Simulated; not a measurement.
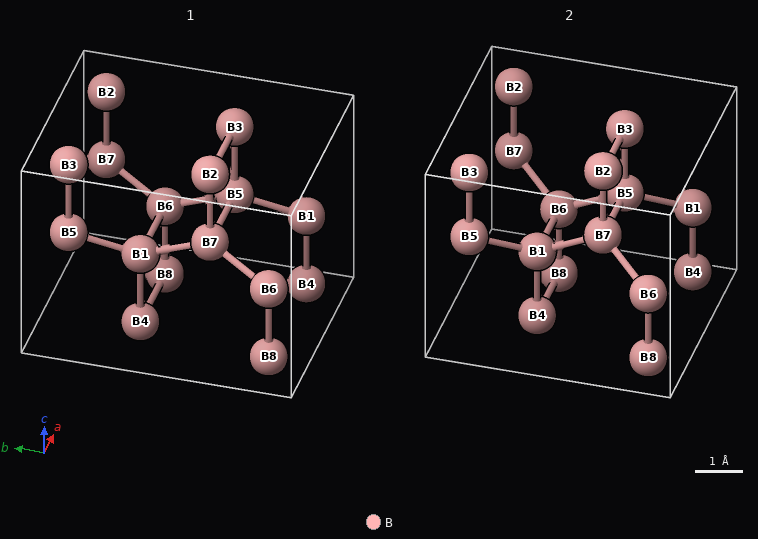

Two geometries of solid B (a generated structure, set up in Cmcm) (coarse preliminary run), drawn at one scale. One is the start of a relaxation, the other its converged end. The picture is a ball-and-stick view of the conventional cell (2 times the calculation's cell), seen from a free direction. Lengths and directions refer to the drawn axes.

Theory: DFT PBE, scalar-relativistic, plane waves, PAW. Settings: plane-wave cutoff 420 eV; k-point mesh 4 × 4 × 4; occupations gaussian; smearing width 0.1 eV; no spin polarisation; cell and atoms relaxed; force threshold 0.04 eV/Å; at most 70 steps.

Which geometry has the lower energy?

Structure 1 is the relaxed one. The energy falls by 1.171 eV per cell of the calculation in 7 accepted moves (10 points after the start). The largest force component goes from 1.6 to 0.0067 eV/Å. The pressure goes from 18.19 to −0.07 GPa. The line search rejected the trial step at point 5 of the run, counted from 0. The SCF was repeated twice at an unchanged geometry on a basis and grid sized afresh for the cell, which shifted the energy by 19.5 meV per cell of the calculation at most. The largest moves relative to the cell, 0.17 Å, are those of 8 atoms (B1, B2, B3, B4 and others). B1 goes roughly along [−3 0 1]. Cell: a 5.110 → 4.807 Å (−5.9 %), b 5.528 → 6.091 Å (+10.2 %), c 4.799 → 4.781 Å (−0.4 %). Volume +3.3 %. Some distances before and after: B1–B6 1.682 → 1.898 Å, B1–B4 1.681 → 1.775 Å, B1–B7 1.652 → 1.690 Å, B1–B5 1.706 → 1.673 Å. Bond angles that change, for instance: B4–B2–B8 119.4° → 133.2°, B3–B2–B8 120.8° → 107.6°, B4–B2–B7 115.8° → 111.4°. The space group stays Cmcm (No. 63). Cost: 22 s on 1 thread of Arm Neoverse V1, on a shared host, peak memory 0.31 GiB.

Limits of the set-up: the k-point mesh may be coarse for a cell with partly filled bands.
